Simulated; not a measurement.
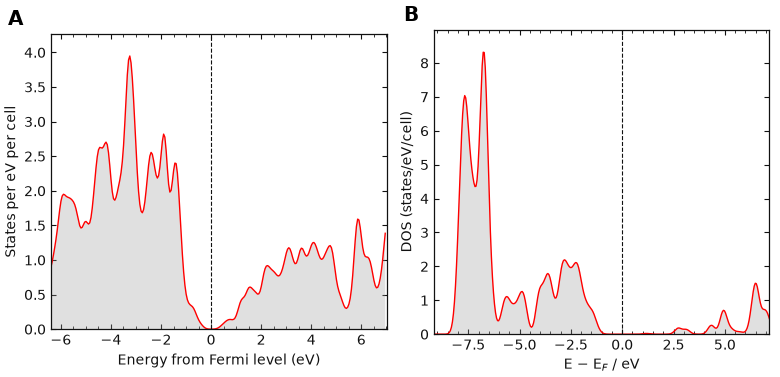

Two computed total densities of states (energies from the Fermi level, put mid-gap where there is a gap; curves built from the levels of the k mesh are broadened by Gaussians of 0.3 to 0.4 eV).

### Match each plot to its system.
1. HfMgN₂, space group R-3m (No. 166), 4 atoms in the cell, epitaxial (xy) strain −6.0%; r2SCAN, the program
2. ZnO, space group R3m, 2 atoms in the cell, zincblende type, shear (111) strain +2.1%; HSE06, the program

A is 1 (HfMgN₂: gap 0.8 eV, 4 atoms in the cell); B is 2 (ZnO: gap 2.3 eV, 2 atoms in the cell).

Wall-clock times: r2SCAN single point (4 atoms), 5.3 s; HSE06 single point (2 atoms), 14 s. They ran on 4 threads (processor not recorded). Each time covers all that its run computed. The program was a development build.
